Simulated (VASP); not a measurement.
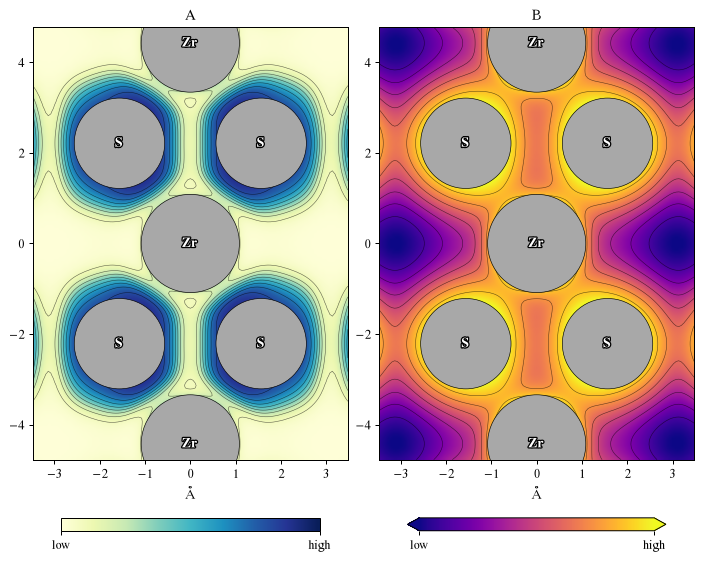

ZrS₂: 2 fields on the (011) plane of the conventional cell, with unlabelled colour scales. Grey discs cover the atomic cores.

Space group Fm-3m; a generated structure, not necessarily the stable one.

Computed with VASP, Kohn-Sham DFT of a periodic cell, r2SCAN, VASP PAW PBE potentials, recommended.

Which field does each panel show? The fields are: electron localisation function and valence pseudo-density.

Panel A: electron localisation function. Panel B: valence pseudo-density. From the grid: Zr–S (2.71 Å): ρ is about 0.35 e/Å³ halfway; the ELF peaks at about 0.90 in the valence shell of S, 0.8 Å from its nucleus, and is about 0.45 at the midpoint.

The r2SCAN single point behind this (3 atoms in its input) took 1.8 min (wall time) on one MPI rank of Intel Xeon Platinum 8259CL (Skylake/Cascade Lake). The host was shared with other jobs, which can slow a run.
